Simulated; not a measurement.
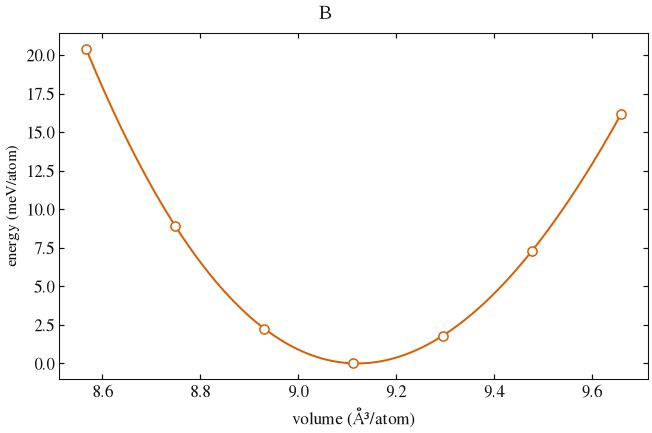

The plot gives the computed energy against volume for B, space group Pmmn (No. 59).

Cell as given: a = 1.625 Å, b = 2.866 Å, c = 3.914 Å, α = 90.00°, β = 90.00°, γ = 90.00°; 2 atoms.

Calculation: plane-wave DFT, no spin polarisation; energies at scaled volumes of the given cell, shape and fractions fixed, counted from the fit's minimum, third-order Birch-Murnaghan fit. Level: PBE.

- k mesh: 16×9×7
- occupations: Fermi–Dirac
- smearing width: 0.05 eV
- potentials: built-in PAW
- wave cutoff: 420 eV
- density cutoff: 1680 eV

Question: Give the fitted equation-of-state parameters.

Answer: A third-order Birch–Murnaghan fit gives V0 = 9.12 Å³/atom, B0 = 177 GPa and B′ = 3.4.

Caveats: the atomic fractions, and in a volume scan the shape, are frozen while scaling, which makes layered, chain and framework solids too stiff.

Timing: a run of the PBE equation of state behind this (2 atoms in its input) needed 10 s of wall time on one thread of Intel Xeon at 2.3 GHz. The host was shared, and the program was a development build.
